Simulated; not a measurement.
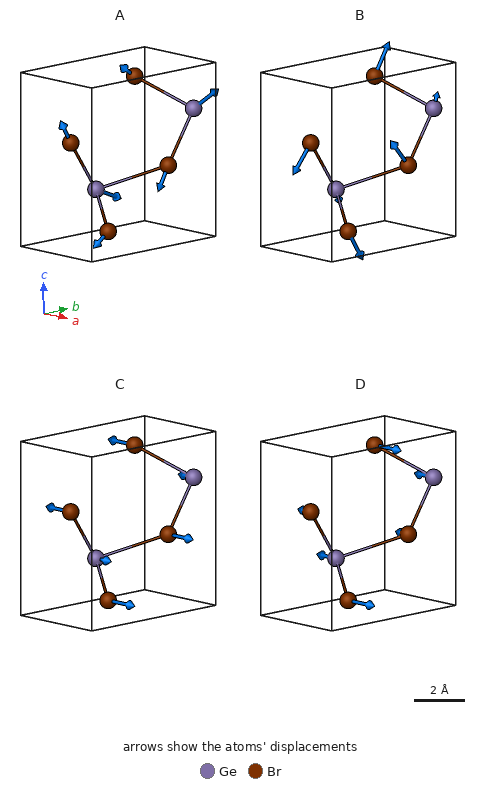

Four optical modes of a crystal of GeBr₂ (a generated structure) at the zone centre, in no order. Displacements are drawn as blue arrows; their common scale and sign are arbitrary. A ball-and-stick model of the cell of the calculation, seen from a free direction.

Level of theory: DFT PBE, scalar-relativistic, plane waves, PAW. Settings: plane-wave cutoff 420 eV; k-point mesh 8 × 4 × 4; occupations fixed; no spin polarisation.

Frequencies are those without the non-analytic (LO–TO) term.

Q: Rank the modes by frequency, softest first.

A: B (27 cm⁻¹), C (49 cm⁻¹), D (89 cm⁻¹), A (139 cm⁻¹). B, A: It mainly bends the Br–Ge bonds; the kinetic energy is shared as Br 95 %, Ge 5 %. C, A: All motion is along a; atoms of one kind move against one another, with no net shift of any sublattice; the kinetic energy is shared as Br 89 %, Ge 11 %. D, B: All motion is along a; it stretches the Br–Ge bonds (2.71 Å); the kinetic energy is shared as Br 74 %, Ge 26 %. A, A: It stretches the shortest Br–Ge bonds (2.54 Å); the kinetic energy is shared as Ge 52 %, Br 48 %.

The PBE phonon run behind this took 12 min of wall time on one thread of Intel Xeon 6975P-C (Granite Rapids), with a peak memory of 2.2 GiB. The command was `dft run input.yaml --threads 1 --pin off --max-ram 2560MiB --backend cpu --events-out ev --progress --plain --runs-dir out`. The host was shared, so the time is rough. The program was a development build.
